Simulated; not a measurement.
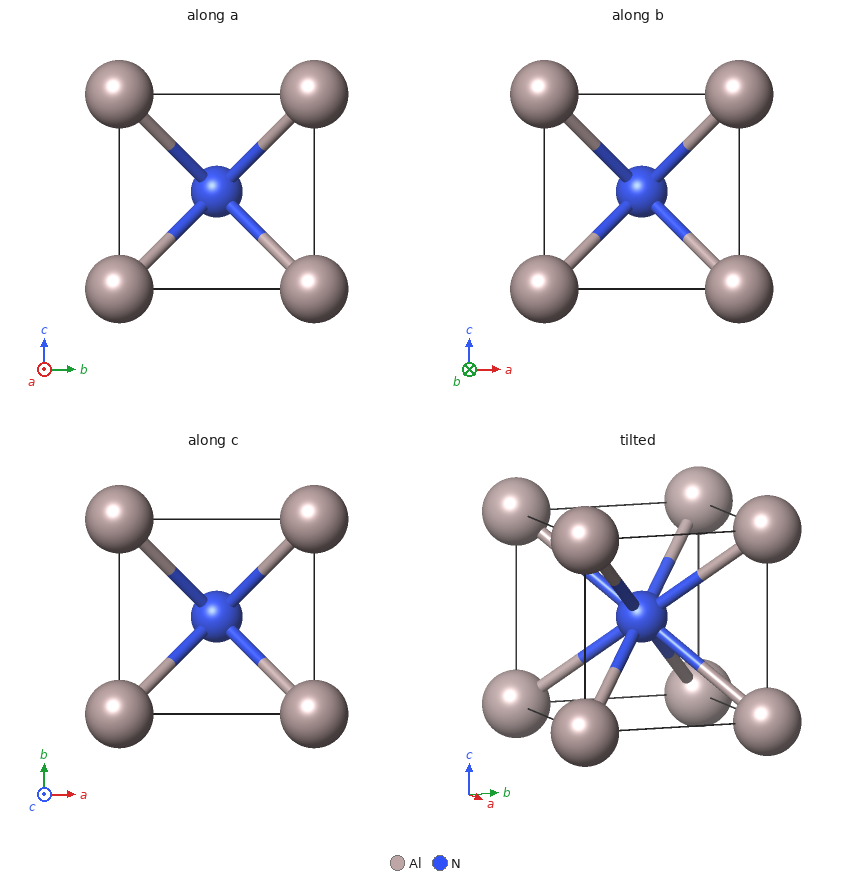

This ball-and-stick model is shown along the a axis, along the b axis, along the c axis and slightly off an axis. One conventional unit cell is outlined, and atoms on its boundary appear in each equivalent place.

Lattice parameters: a = 2.5855 Å, b = 2.5855 Å, c = 2.5855 Å, α = 90.000°, β = 90.000°, γ = 90.000°.

### Express the structure as a CIF with its space group and independent sites.

```cif
data_structure
_symmetry_space_group_name_H-M 'P m -3 m'
_symmetry_Int_Tables_number 221
_cell_length_a 2.5855
_cell_length_b 2.5855
_cell_length_c 2.5855
_cell_angle_alpha 90.000
_cell_angle_beta 90.000
_cell_angle_gamma 90.000
_cell_volume 17.28
loop_
_atom_site_label
_atom_site_type_symbol
_atom_site_symmetry_multiplicity
_atom_site_Wyckoff_symbol
_atom_site_fract_x
_atom_site_fract_y
_atom_site_fract_z
_atom_site_occupancy
Al1 Al 1 a 0.0000 0.0000 0.0000 1
N1 N 1 b 0.5000 0.5000 0.5000 1
```

The starting point was a structure type filled with these elements by a generator (whether the compound takes this form wasn't checked). Earlier steps of the study may have refined or changed the cell and positions. It was run through an electronic-structure code as a DFT input.

Timing: the HSE06 single point behind this (2 atoms in its input) needed 4.6 s on 4 threads (processor not recorded). The command was `dft run input.yaml --threads 4 --pin off --max-ram 3686MiB --backend cpu --events-out ev --progress --plain --runs-dir out`. The program was a development build.
